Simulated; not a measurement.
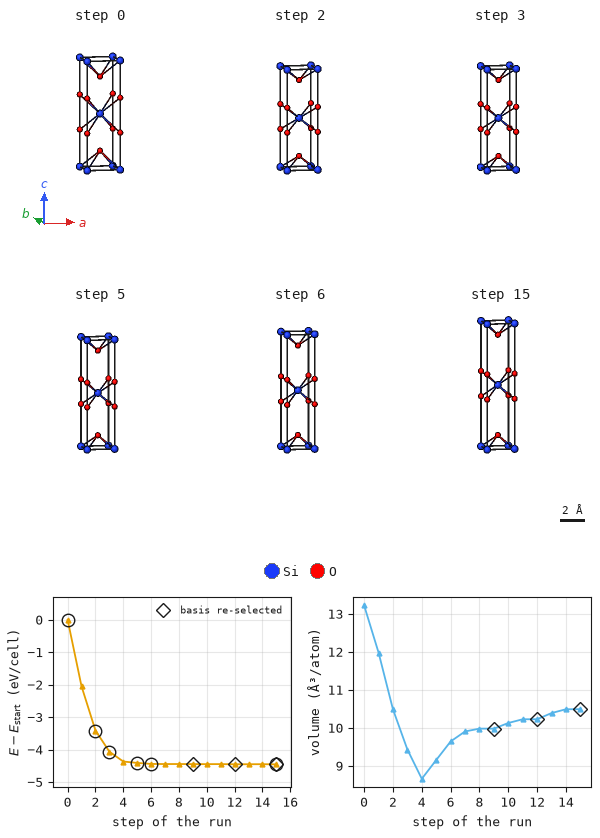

Frames of a relaxation of solid SiO2 (built on the Ti2Pd type) (coarse preliminary run), marked on the history of the run. The picture is a ball-and-stick view of the conventional cell (2 times the calculation's cell), seen slightly off an axis. Lengths and directions refer to the drawn axes.

Case: Ti2Pd type (I4/mmm, No. 139).

Computed with DFT PBE, scalar-relativistic, plane waves, PAW. (plane-wave cutoff 420 eV; k-point mesh 8 × 8 × 8; occupations gaussian; smearing width 0.1 eV; no spin polarisation; cell and atoms relaxed; force threshold 0.04 eV/Å; at most 70 steps)

> What happens along the run?

After 12 accepted moves (15 points after the start) the energy has fallen by 4.453 eV per cell of the calculation. The largest force component goes from 3.6 to 0.017 eV/Å. The pressure goes from −30.99 to 0.12 GPa. The SCF was repeated 3 times at an unchanged geometry on a basis and grid sized afresh for the cell, which shifted the energy by 5.2 meV per cell of the calculation at most. The largest moves relative to the cell, 0.65 Å, are those of O atoms. Si stays in place. The volume changes by −20.7 %, with a = b 2.900 → 2.410 Å (−16.9 %), c 9.436 → 10.837 Å (+14.8 %). Some distances before and after: O–Si 2.546 → 2.022 Å, Si–Si 2.900 → 2.410 Å. The space group stays I4/mmm (No. 139). Energy changes below include the shifts from bases selected anew. From step 0 to 2: O atoms move most (0.31 Å), volume −20.7 %, energy −3.410 eV per cell of the calculation. From step 2 to 3: volume −10.1 %, energy −0.652 eV per cell of the calculation. From step 3 to 5: O atoms move most (0.10 Å), volume −2.9 %, energy −0.347 eV per cell of the calculation. From step 5 to 6: O atoms move most (0.03 Å), volume +5.3 %, energy −31.9 meV per cell of the calculation. From step 6 to 15: O atoms move most (0.11 Å), volume +8.8 %, energy −12.4 meV per cell of the calculation.

```
step  E − E(0), meV/atom  largest force component, eV/Å  pressure, GPa  volume, Å³/atom                      note
   0                0.00                         3.6087         -30.99           13.225                          
   1             -683.49                         2.7903         -33.23           11.985                          
   2            -1136.52                         0.2262         -22.01           10.490                          
   3            -1353.95                         0.1573         -12.96            9.433                          
   4            -1455.22                         0.3084           4.72            8.662                          
   5            -1469.48                         0.6874           4.36            9.156                          
   6            -1480.10                         0.1578          -0.35            9.645                          
   7            -1481.07                         0.0799           1.21            9.908                          
   8            -1480.93                         0.0116          -0.24            9.982                          
   9            -1481.85                         0.0100          -0.38            9.982  same geometry, new basis
  10            -1482.02                         0.0447           0.17           10.131                          
  11            -1481.69                         0.0117           0.07           10.229                          
  12            -1483.44                         0.0069           0.35           10.229  same geometry, new basis
  13            -1483.02                         0.0248           0.19           10.392                          
  14            -1482.53                         0.0129           0.00           10.493                          
  15            -1484.25                         0.0166           0.12           10.493  same geometry, new basis
```

Time and hardware: the PBE cell relaxation behind this (3 atoms in its input) took 31 s (wall time) on one thread of Arm Neoverse V1, with a peak memory of 0.31 GiB. The command was `dft run input.yaml --threads 1 --pin off --max-ram 2560MiB --backend cpu --events-out ev --progress --plain --runs-dir out`. The host was shared, so the time is rough. The program was a development build.
